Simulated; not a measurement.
## Single-point calculation, with input and output: GdN (part 2 of 2)

Continued. System: GdN (4 atoms in the cell). Method: DFT HSE06, scalar-relativistic, plane waves, PAW, spin-polarised; cutoff 420 eV, 8×8×4 k-mesh, Gaussian smearing of 0.05 eV, collinear spins. The structure was built on a prototype by a generator; it need not be a known phase.

Geometry of the input (Å; fractional positions):
```
3.4760  0.0000  0.0000
-1.7380  3.0103  0.0000
0.0000  0.0000  6.1148
Gd 0.0000  0.0000  0.0000
Gd 0.0000  0.0000  0.5000
N  0.3333  0.6667  0.2500
N  0.6667  0.3333  0.7500
```

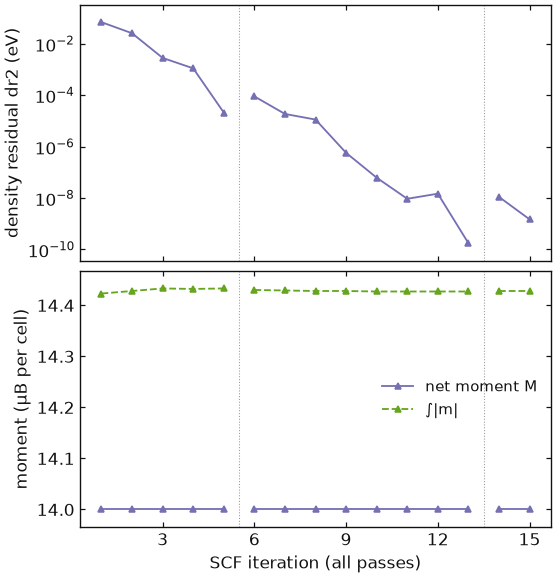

Figure 1. Convergence of the self-consistent field: density residual dr2 and magnetic moment against the SCF iteration. Each stretch between dotted lines is one SCF of the hybrid functional between two exact rebuilds of the exchange operator by the outer loop. Early passes are stopped at a loose threshold. The passes take 5, 8 and 2 iterations. The net moment stays at 14.0 μB per cell.

```
hybrid outer 3: dexx = +8.525e-9 eV, tail = 1.67e-8 eV, Δε = 1.66e-4 eV (about 6.76e-5 eV left of the loop's levels), ΔF = 9.25e-17 eV/Å (tail 8.04e-4)
this state was not tested for a lower state beside it, because the functional holds exact exchange (a hybrid, or Hartree-Fock), whose exchange loop this test does not read (fock_operator); the stability check (scf.self_checks: high) cannot read this state: a pseudopotential is PAW: the check reads norm-conserving sets alone
hybrid SCF converged: 3 outer / 15 inner (+0 warm-up), last move |dexx| = 8.53e-9 eV, tail = 1.67e-8 eV
Magnetization: 14.0000 μB (30.0000 up, 16.0000 down)
Absolute magnetization: 14.4266 μB (∫|ρ↑−ρ↓|, with the PAW one-centre terms)
Spin contamination: 0.0365 ħ² per cell (⟨S²⟩ above its minimum at these occupations)
Per-site moments (μB) at R_I (Å): [(6.951965127896128, 1.0406457936424738), (6.951965127896127, 1.0406457936424738), (-0.10405014254253535, 1.0406457936424738), (-0.10405014254253463, 1.040645793642474)]
Free energy (F): -19442.530331 eV
Frozen-core exchange: fock
Harris-Foulkes:  -19442.530331 eV  (|F-HF|=3.46e-10)
Internal energy: -19442.530330 eV  (E = F + TS)
E sigma→0 (E₀):  -19442.530330 eV
Entropy (-TS):   -0.000001 eV (-0.000 meV/atom)
Fermi energy:    13.941667 eV
--- Per-component energies (eV) ---
  E_band       = 12.901018
  E_kinetic    = 1063.701904
  E_local      = -3947.496809  (includes V_loc(G=0)·N_el)
  E_nonlocal   = 660.393782
  E_hartree    = 1614.733405
  E_xc         = -471.292328
  E_vxc        = -525.971774  (∫ρ·V_xc dr)
  E_exx        = -143.427416  (= α·E_x^exact, valence–valence)
  E_paw        = -13127.811012  (= ΣΔE_a)
  E_vpaw       = -180.338629  (= ΣTr[D̂ρ^β])
  E_aug_tail   = 0.000180  (compensation charges beyond the density's cutoff)
  E_ewald      = -5092.159470
  E_core_change = 0.827435  (= ΣΔE_core)
  E_smearing   = -0.000001  (= −TS)
  E_closure    = 0.000000  (closes the sum)
  Σ components = -19442.530331   (vs F -19442.530331, Δ=0.00e0)
--- Forces (eV/Å), atoms counted from 1 ---
  atom   1  Gd     0.00000000    -0.00000000    -0.00000000
  atom   2  Gd    -0.00000000     0.00000000     0.00000000
  atom   3  N      0.00000000    -0.00000000     0.00000000
  atom   4  N     -0.00000000     0.00000000     0.00000000
  max |Σ_I F_I| component: 3.70e-17 eV/Å
--- Stress (GPa, compression-positive) ---
       -2.531117       0.000000       0.000000
        0.000000      -2.531117       0.000000
        0.000000       0.000000      -3.614944
  P = ⅓ Tr σ = -2.8924 GPa (-28.924 kbar)
--- Band table (eV; the first three rows and the last of 60) ---
  k-point 0 ↑: bands = ["-33.4104", "-33.2431", "-10.7469", "-9.1769", "-9.1769", "-8.9834", "-8.9834", "-8.8594", "-0.8292", "0.8384", "7.1561", "7.1561", "7.1563", "7.1861", "7.2608", "7.2608", "7.3322", "7.3393", "7.3393", "7.3425", "7.4099", "7.4099", "7.4166", "7.4199", "9.0446", "11.1084", "11.1084", "13.5587", "13.8196", "13.8196", "14.0569", "17.3870", "17.3870", "17.6335", "17.6335", "17.8253", "20.9850"]
  k-point 1 ↑: bands = ["-33.3862", "-33.2680", "-10.5069", "-9.1823", "-9.1491", "-9.1491", "-9.0123", "-9.0123", "-0.5598", "0.6053", "7.1553", "7.1797", "7.1797", "7.1988", "7.2528", "7.2779", "7.2779", "7.3058", "7.3112", "7.3112", "7.3792", "7.3792", "7.4171", "7.4194", "9.5608", "11.4032", "11.4032", "12.3114", "13.2237", "13.2237", "15.3488", "17.7040", "17.7040", "18.2096", "18.2096", "18.6326", "19.8727"]
  k-point 2 ↑: bands = ["-33.3276", "-33.3276", "-9.8845", "-9.8845", "-9.0813", "-9.0813", "-9.0813", "-9.0813", "0.0397", "0.0397", "7.1716", "7.1716", "7.2423", "7.2423", "7.2423", "7.2423", "7.2430", "7.2430", "7.3228", "7.3228", "7.3228", "7.3228", "7.4183", "7.4183", "10.7886", "10.7886", "12.1956", "12.1956", "12.1956", "12.1956", "17.4979", "17.4979", "18.3954", "18.3954", "18.3954", "18.3954", "20.1380"]
  k-point 29 ↓: bands = ["-29.8953", "-29.8953", "-7.6020", "-7.6020", "-7.2179", "-7.2179", "-7.1322", "-7.1322", "0.3166", "0.3166", "10.3235", "10.3235", "11.3567", "11.3567", "12.1140", "12.1140", "17.7850", "17.7850", "18.6343", "18.6343", "18.8260", "18.8260", "19.1306", "19.1306", "19.3609", "19.3609", "19.3847", "19.3847", "19.4408", "19.4408", "19.8203", "19.8203", "20.9375", "20.9375", "21.4633", "21.4633", "22.2248"]
--- Löwdin populations: 4 sites ---
  site symbol       q [e]    m [muB]
     0     Gd     17.1358     7.1080
     1     Gd     17.1358     7.1080
     2      N      5.8069    -0.1116
     3      N      5.8069    -0.1116
  spilling = 0.002491 (of n_electrons = 46.000000)
--- Occupation matrices: 2 shells (Löwdin-built; ε = 2.00e-2, provisional) ---
  Gd0 f_4F: site group D3d (-3m)
  Gd0 f_4F up     Tr n = 6.9941  λ = 0.999 0.999 0.999 0.999 0.999 0.999 0.999  [7× z3 0.14 (T1u 0.43) Eu(0.57)]
  Gd0 f_4F dn     Tr n = 0.0627  λ = 0.001 0.005 0.006 0.006 0.013 0.016 0.016  [7× z3 0.14 (T1u 0.43) Eu(0.57)]
  Gd1 f_4F: site group D3d (-3m)
  Gd1 f_4F up     Tr n = 6.9941  λ = 0.999 0.999 0.999 0.999 0.999 0.999 0.999  [7× z3 0.14 (T1u 0.43) Eu(0.57)]
  Gd1 f_4F dn     Tr n = 0.0627  λ = 0.001 0.005 0.006 0.006 0.013 0.016 0.016  [7× z3 0.14 (T1u 0.43) Eu(0.57)]
  Tr n, λ and their labels are of the run-group-symmetrised matrices; stabiliser: 24 of 48 elements of G0×{1,Θ} (closed), max defect 2.9e-15 at τ = 4.2e-3
```

**File populations.tsv**
```
# site	symbol	l	j	q_up	q_dn
# orbitals = lowdin
# n_electrons = 46.000000
# spilling = 0.002491
# projection_atom_Gd: [Kr 4d10] 4f7 5s2 5p6 5d1 6s2
0	Gd	0_5S	-	0.970120	0.971123
0	Gd	0_6S	-	0.204180	0.189943
0	Gd	1_5P	-	2.979749	2.969647
0	Gd	2_5D	-	0.973731	0.820468
0	Gd	3_4F	-	6.994137	0.062706
1	Gd	0_5S	-	0.970120	0.971123
1	Gd	0_6S	-	0.204180	0.189943
1	Gd	1_5P	-	2.979749	2.969647
1	Gd	2_5D	-	0.973731	0.820468
1	Gd	3_4F	-	6.994137	0.062706
2	N	0_2S	-	0.766061	0.772721
2	N	1_2P	-	2.081561	2.186548
3	N	0_2S	-	0.766061	0.772721
3	N	1_2P	-	2.081561	2.186548
```

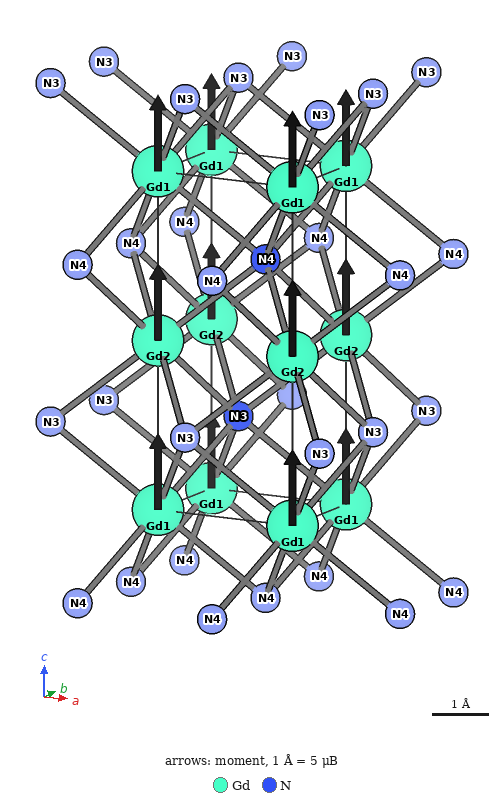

Figure 2. Magnetic moments of the sites as black arrows (ball-and-stick view of the cell of the calculation, seen slightly off an axis; neighbours outside the cell are drawn fainter; atoms are numbered from 1 in the order of the input); small moments hardly show. The run is collinear, so the axis drawn is arbitrary. Site moments: Gd1, Gd2 (6.95 μB); N3, N4 (−0.10 μB). They are counted near the atoms and needn't add up to the moment of the cell.

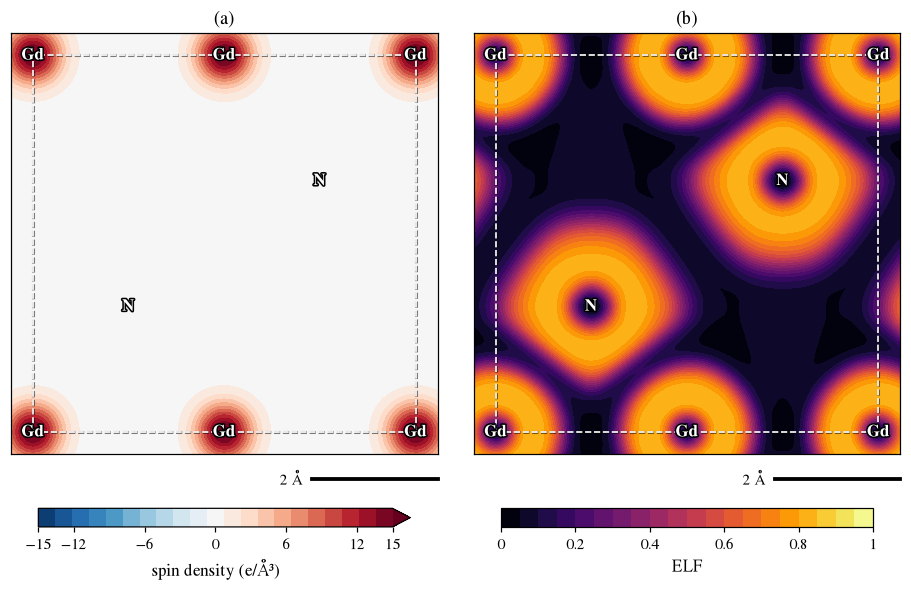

Figure 3. (a) magnetisation density (up minus down); (b) ELF on the (110) plane of the conventional cell. Gd–N (2.52 Å): the ELF peaks at about 0.80 in the valence shell of N, 0.7 Å from its nucleus, and drops to about 0.15 between the two atoms (ionic bonding with no shared pair). The strong features right at Gd lie inside the PAW spheres (semicore, d or f shells) and say nothing about bonding. The cell of the calculation (4 atoms) carries 14.0 μB net. Core electrons are frozen (PAW), so the fields are smoothed inside the atomic spheres.

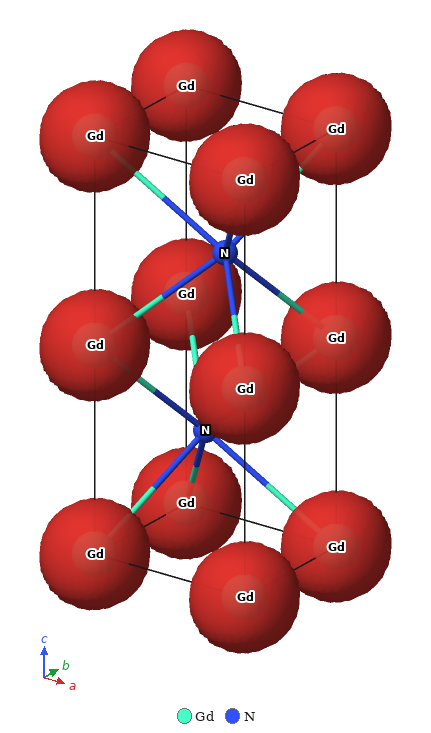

Figure 4. Isosurfaces of the spin density at +0.5 (red) and −0.5 e/Å³ (blue), seen slightly off an axis. Sticks mark near contacts. The outline is the cell set on symmetry axes. The cell of the calculation (4 atoms) carries 14.0 μB net. Only one sign reaches the isovalue.

Cost: the HSE06 single point behind this (4 atoms in its input) took 3 min of wall time on 2 threads of Arm Neoverse V2, with a peak memory of 2 GiB. The command was `dft run input.yaml --threads 2 --pin off --max-ram 2662MiB --backend cpu --events-out ev --progress --plain --runs-dir out`. The host was shared with other jobs. The program was a development build.
